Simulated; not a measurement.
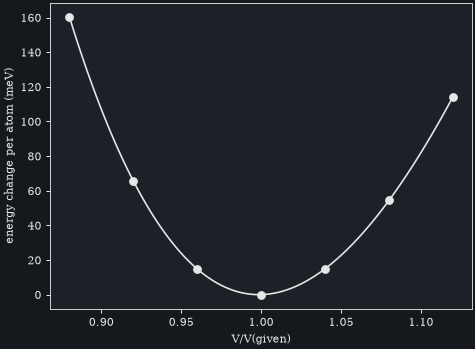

Plotted: energy change per atom against V/V(given) for W, space group Fd-3m (No. 227).

Starting cell:
```
CELL_PARAMETERS angstrom
0.00000 2.91606 2.91606
2.91606 0.00000 2.91606
2.91606 2.91606 0.00000
ATOMIC_POSITIONS crystal
W 0.12500 0.12500 0.12500
W 0.87500 0.87500 0.87500
```

Computed with an electronic-structure code: plane-wave DFT, scalar-relativistic PAW made under PBE with cores redone for the functional, no dispersion; the given relaxed cell is scaled uniformly, energy at zero smearing counts from the unscaled cell, pressure at the given Fermi-Dirac smearing is positive in compression. Level: PBE, no spin polarisation.

- wave cutoff: 420 eV
- smearing width: 0.1 eV
- k mesh: 11×11×11

V(given) is 24.80 Å³/atom.

This calculation gives: equilibrium volume 24.76 Å³/atom and bulk modulus 120 GPa.

Now the level changes from PBE to r2SCAN, each curve being scaled from that level's own relaxed cell. The second calculation uses wave cutoff 500 eV. Predict the effect.

The equilibrium volume falls from 24.76 to 24.26 Å³/atom (−2.0 %) and the bulk modulus rises from 120 to 125 GPa (+4.2 %).

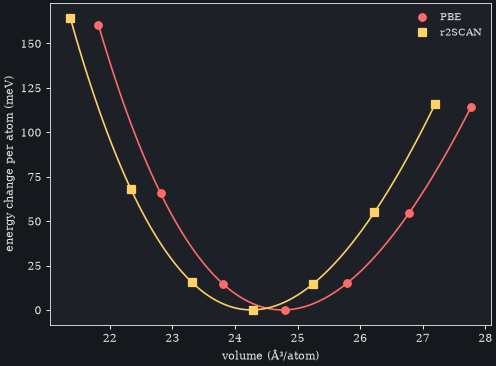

The two results together.

V0 and the bulk modulus come from third-order Birch–Murnaghan fits.

Wall times with 2 atoms in the input: PBE equation of state (7 runs), 3.3 to 3.6 s each; r2SCAN equation of state (7 runs), 7 to 15 s each. They ran on one thread of Intel Xeon Platinum 8259CL (Skylake/Cascade Lake). This isn't a like-for-like benchmark. The hosts were shared, so the times are rough. The program was a development build.
